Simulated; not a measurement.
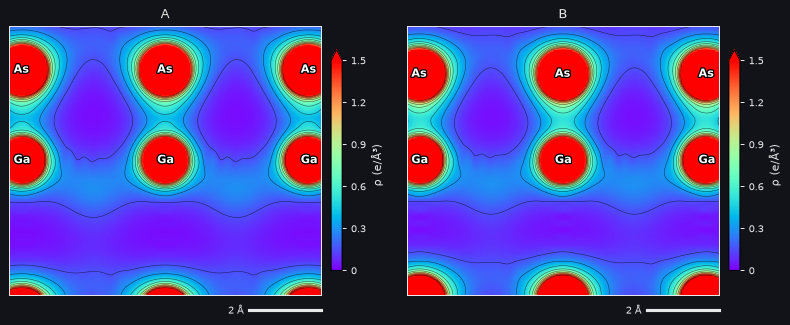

GaAs. The valence electron density of two cells that differ in size and shape, on the (100) plane of each (indices in the axes of the calculation cell), at one length scale and on one colour scale; one has 21.8 and the other 23.4 Å³ an atom.

Space group P6₃mc; started from the wurtzite prototype, which need not be the ambient phase.

All numbers below come from DFT, r2SCAN with spin-orbit coupling, plane waves, PAW.

The density is the valence pseudo-density of a PAW calculation; it isn't the true density close to the nuclei.

The larger cell:

```
Ga As
1.0
     3.99439    0.00000    0.00000
    -1.99720    3.45925    0.00000
     0.00000    0.00000    6.78210
Ga As
2 2
Direct
  0.33333 0.66667 0.00198
  0.66667 0.33333 0.50198
  0.33333 0.66667 0.37302
  0.66667 0.33333 0.87302
```

The smaller cell: a = 3.994 Å, b = 3.994 Å, c = 6.321 Å, α = 90.00°, β = 90.00°, γ = 120.00°.

### Which panel shows the smaller cell, and what does the compression change?

Panel B is the smaller cell, by 7 % in volume. From the larger cell to the smaller, one Ga–As contact goes from 2.52 to 2.40 Å, and the density at its midpoint from 0.44 to 0.53 e/Å³; the pressure goes from −2.0 to 3.3 GPa; the Kohn–Sham gap goes from 0.49 eV to 0.60 eV.

Cost: of two timed runs behind this (inputs of 4 atoms), the shorter took 14 s of wall time and the longer 32 s, on one NVIDIA H100 GPU, with 2 threads of AMD EPYC 7R13 (Zen 3). The hosts were shared with other jobs. The program was a development build.
